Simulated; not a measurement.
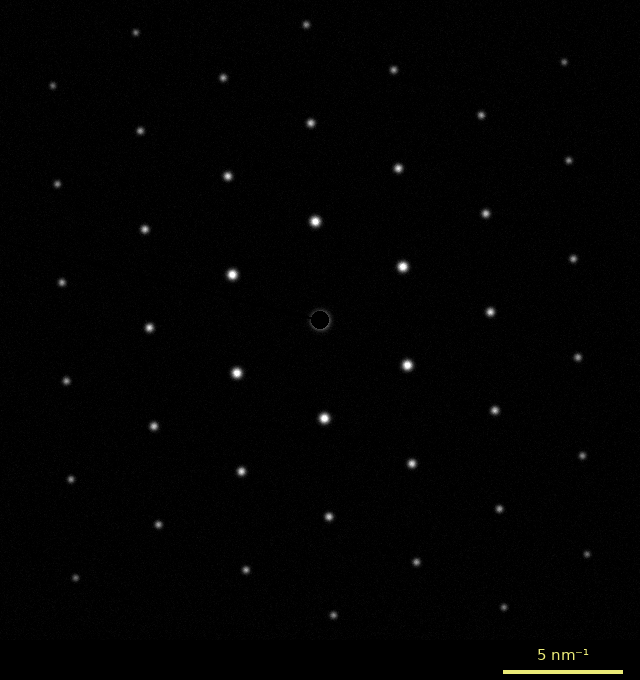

Computed electron diffraction pattern, 80 kV, single scattering only, B = 0.5 Å².

It belongs to Ge, space group Im-3m (No. 229), a = 3.40 Å. Structure: the end point of a relaxation with DFT, revPBE, plane waves (420 eV) with PAW, scalar-relativistic; the starting structure was generated, so it need not be a known form of this composition.

Question: Measure the pattern against the scale bar and name the zone.

Answer: The spots form a hexagonal net with both shortest vectors at d = 2.41 Å, 60.0° apart. They index as -1 1 0 and -1 0 1, so the zone axis is [111] (or an equivalent direction of <111>).

Question: List the strongest reflections.

Answer: Strongest reflections with d > 0.80 Å, one of each family (|F|² from tabulated Gaussian fits of the electron scattering factors, times a small damping for the curvature of the Ewald sphere):

| hkl | d (Å) | I (strongest = 100) |
| --- | --- | --- |
| 1 0 -1 | 2.406 | 100 |
| 2 -1 -1 | 1.389 | 31 |
| 2 0 -2 | 1.203 | 22 |
| 3 -1 -2 | 0.909 | 10 |
| 3 0 -3 | 0.802 | 6 |

The revPBE relaxation behind this took 1.8 s of wall time on 2 threads (processor not recorded). The program was a development build.
